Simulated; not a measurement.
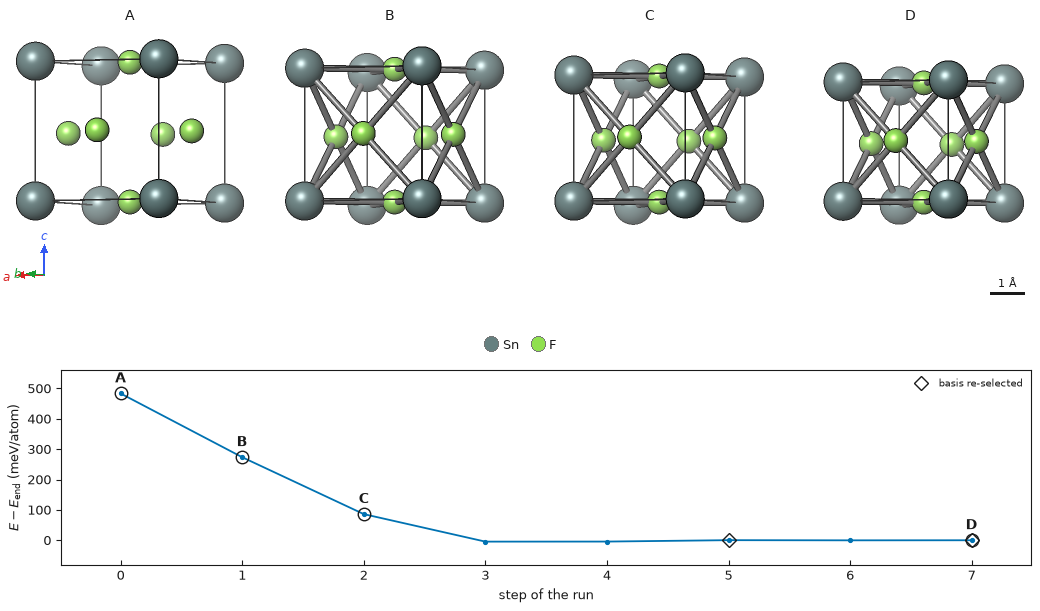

Frames of a relaxation of crystalline SnF3 (built on the Cu3Au (L1_2)_221 type) (coarse preliminary run), marked on the history of the run. The picture is a ball-and-stick view of the cell of the calculation, seen from a free direction.

Case: Cu3Au (L1_2) type (Pm-3m, No. 221).

Theory: DFT PBE, scalar-relativistic, plane waves, PAW. Set-up: plane-wave cutoff 420 eV; k-point mesh 4 × 4 × 4; occupations gaussian; smearing width 0.1 eV; no spin polarisation; cell and atoms relaxed; force threshold 0.04 eV/Å; at most 70 steps.

**Describe the path.**

The energy falls by 484 meV per atom in 5 accepted moves (7 points after the start). All forces vanish by symmetry, so only the cell relaxes. Pressure: −12.43 GPa at the start and 0.00 GPa at the end. The SCF was repeated twice at an unchanged geometry on a basis and grid sized afresh for the cell, which shifted the energy by 4.6 meV per atom at most. The atoms keep their places relative to the cell (all moves are under 0.005 Å). Cell: a = b = c 4.160 → 3.552 Å (−14.6 %). Volume −37.8 %. Near-neighbour distances that change, for instance: F–Sn 2.942 → 2.511 Å. The space group stays Pm-3m (No. 221). Energy changes below include the shifts from bases selected anew. From step 0 to 1: volume −13.9 %, energy −210 meV per atom. From step 1 to 2: volume −14.6 %, energy −187 meV per atom. From step 2 to 7: volume −15.3 %, energy −86.1 meV per atom.

| step | E − E(0), meV/atom | pressure, GPa | volume, Å³/atom | note |
| --- | --- | --- | --- | --- |
| 0 | 0.00 | -12.43 | 17.998 |  |
| 1 | -209.97 | -13.18 | 15.492 |  |
| 2 | -397.38 | -11.23 | 13.230 |  |
| 3 | -488.00 | 0.75 | 11.200 |  |
| 4 | -487.83 | 0.06 | 11.271 |  |
| 5 | -483.21 | -0.69 | 11.271 | same geometry, new basis |
| 6 | -483.74 | 0.06 | 11.199 |  |
| 7 | -483.50 | 0.00 | 11.199 | same geometry, new basis |

Limits of the set-up: the k-point mesh may be coarse for a cell with partly filled bands; an odd number of electrons was run without spin polarisation, which fails if the electron would localise; without a dispersion correction the spacing of layers or molecules that only dispersion holds together is unreliable.

Cost: the PBE cell relaxation behind this (4 atoms in its input) took 10 s of wall time on one thread of Arm Neoverse V1, with a peak memory of 0.31 GiB. The command was `dft run input.yaml --threads 1 --pin off --max-ram 2560MiB --backend cpu --events-out ev --progress --plain --runs-dir out`. The host was shared, and the program was a development build.
